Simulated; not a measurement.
## Electronic structure of MnSb in real space

The calculation's input:

```
crystal:
  lattice:
    - [0.0, 3.1002856324, 3.1002856324]
    - [3.1002856324, 0.0, 3.1002856324]
    - [3.1002856324, 3.1002856324, 0.0]
  atoms:
    - { symbol: Mn, position: [0.0193530555, 0.0193530555, -0.0193530555], spin: 4.53 }
    - { symbol: Sb, position: [0.25, 0.25, 0.25] }
basis:
  ecutwfc: 500
  ecutrho_ratio: 4
kpoints:
  mp_grid: { grid: [10, 10, 10] }
hamiltonian:
  xc: r2scan
scf:
  occupations: { method: gaussian, width: 0.05 }
output:
  forces: true
  stress: true
  eigenvalues: true
  populations: true
  write_density: true
  write_potential: true
  elf: true
  volumetric_format: npy
magnetization:
  spin_polarized: true
checkpoint:
  read: start.run
  write: ck
  compress: false
  write_wavefunctions: false
  write_every: 100000
```

Launched as:

```sh
dft run input.yaml --threads 2 --pin off --max-ram 2662MiB --backend cpu --events-out ev --progress --plain --runs-dir out
```

Below, planes, directions and counts refer to the conventional cell (a = 4.38 Å, b = 4.38 Å, c = 6.20 Å, α = 90.00°, β = 90.00°, γ = 90.00°).

Space group Imm2; started from the zincblende prototype, which need not be the ambient phase; changed on purpose from its base cell (atom 1 (Mn) moved 0.12 A along z); not relaxed (largest force 0.7 eV/Å); spin-polarised.

All numbers below come from DFT r2SCAN, scalar-relativistic, plane waves, PAW.

Core electrons are frozen (PAW), and the valence fields are smoothed inside the atomic spheres.

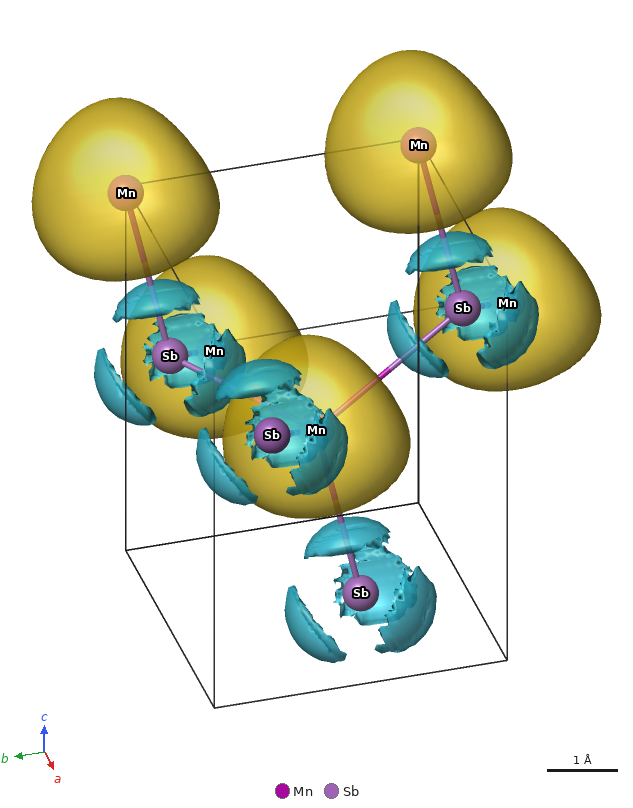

Figure 1. Isosurfaces of the spin density (up minus down) at +0.04 (yellow) and −0.04 e/Å³ (cyan), seen at an oblique angle. Sticks mark near contacts.

> Which atoms carry the moments, and with what signs?

The largest spin moments sit on Mn: +4.1 μB (×2) in one cell of 4 atoms, with smaller moments on other sites: Sb (up to −0.22 μB): parallel main moments, as the calculation's own cell holds one site of this kind. The cell of the calculation (2 atoms) carries 4.0 μB of net spin moment.

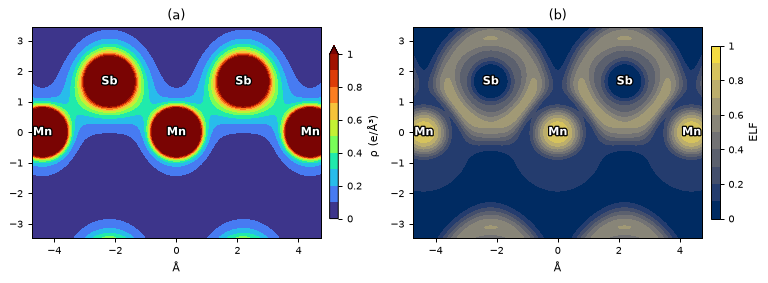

Figure 2. (a) valence pseudo-density; (b) ELF on the (100) plane of the conventional cell.

> Interpret the plot.

- Atoms in the plane: Mn and Sb.
- Mn–Sb (2.76 Å): ρ at the midpoint is about 0.34 e/Å³; the ELF is about 0.65 at the midpoint.
- Between the atoms the lowest density in this plane is 0.01 e/Å³.
- The features right at Mn lie inside the PAW spheres, where the map follows smoothed inner orbitals and isn't to be read closely.

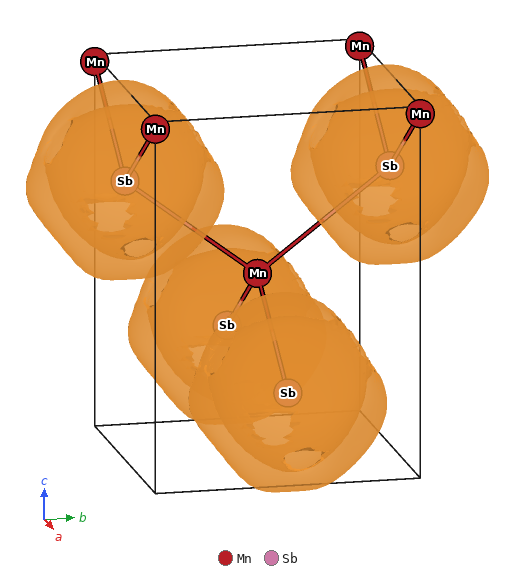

Figure 3. Isosurface of the ELF at 0.55 (orange), seen slightly off an axis. Core shells and regions of very low density are left out. Sticks mark near contacts.

> What do the ELF domains correspond to?

At this value the surface marks out two regions wrapped around Sb (the valence shell of each), counted in one cell of 4 atoms. Any copies at cell faces, edges or corners count once. Along the contacts the grid gives the following. Mn–Sb (2.62 Å): the ELF is about 0.60 at the midpoint.

> Metal or insulator at this level of theory?

It is gapless in this calculation (a metal or semimetal).

Run time: the r2SCAN single point behind this (2 atoms in its input) needed 71 s on 2 threads of Arm Neoverse V2, with a peak memory of 0.86 GiB. The host was shared, and the program was a development build.
